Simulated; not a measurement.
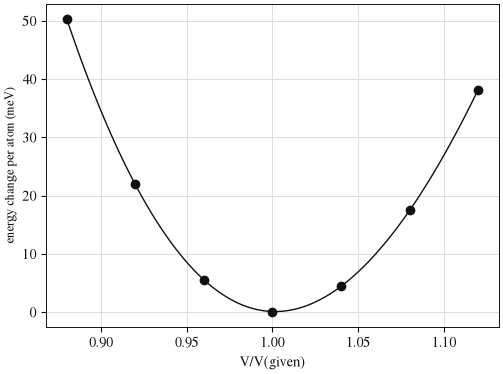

The picture above shows the energy change per atom against V/V(given).

Computed with an electronic-structure code: plane-wave DFT, scalar-relativistic PAW made under PBE with cores redone for the functional, no dispersion; the given relaxed cell is scaled uniformly, energy at zero smearing counts from the unscaled cell, pressure at the given Fermi-Dirac smearing is positive in compression. Level: LDA, no spin polarisation.

> For which of these solids was it computed?
A. Tl, Fm-3m (No. 225), 27.1 Å³/atom
B. Ta, P6_3/mmc (No. 194), 17.7 Å³/atom
C. La, Im-3m (No. 229), 33.2 Å³/atom

C, La: energy change per atom from 0.00 meV to 50.37 meV, V0 33.22 Å³/atom, B0 29.4 GPa. The others give: Tl, energy change per atom from 0.00 meV to 68.12 meV, V0 27.08 Å³/atom, B0 43.9 GPa; Ta, energy change per atom from 0 meV to 199 meV, V0 17.7 Å³/atom, B0 209 GPa.

Run times: 21 timed runs behind this took 0.81 to 2.9 s of wall time each (median 1.1 s), on 2 threads of Arm Neoverse V1 or Intel Xeon Platinum 8259CL (Skylake/Cascade Lake), where recorded. Some hosts were shared with other jobs. The program was a development build.
